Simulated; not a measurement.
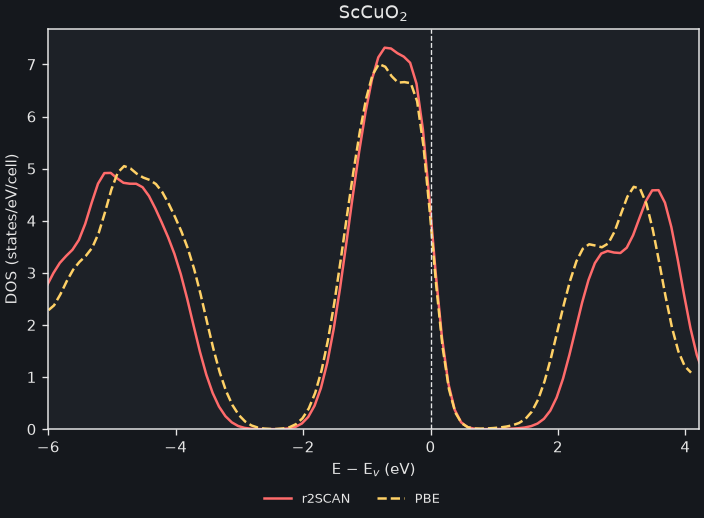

Total densities of states of ScCuO₂, space group R-3m (No. 166), 4 atoms in the primitive cell, relaxed with r2SCAN (a = 3.177 Å, c = 14.775 Å (hexagonal axes)), by two methods on the same cell. The DOS curves are built from the levels of the k mesh with Gaussians 0.55 eV wide, which also blur the band edges; ripples of that width can come from the mesh. Each is counted from its own valence-band top.

Question: How do the methods compare?

Answer: r2SCAN gives a gap of 1.36 eV and PBE gives a gap of 0.92 eV.

Settings. r2SCAN: built-in PAW set, no spin polarisation, no spin-orbit coupling, 10×10×10 k mesh, 500 eV cutoff, fixed occupations. PBE: built-in PAW set, no spin polarisation, no spin-orbit coupling, 10×10×10 k mesh, 420 eV cutoff, Fermi-Dirac smearing of 0.02 eV.

Gaps are the smallest over all k points computed. The cell is at 4 GPa in PBE and 0 GPa in r2SCAN. LDA, GGA and most meta-GGA functionals understate gaps. The cell was built by a generator and needn't be a form met in nature. r2SCAN: the PAW data sets were made with another functional.

Wall-clock times with 4 atoms in the input: PBE single point, 2.1 s on 4 threads of Arm Neoverse V1; r2SCAN single point, 17 s on 2 threads of Arm Neoverse N1. This isn't a like-for-like benchmark. The hosts were shared with other jobs. The program was a development build.
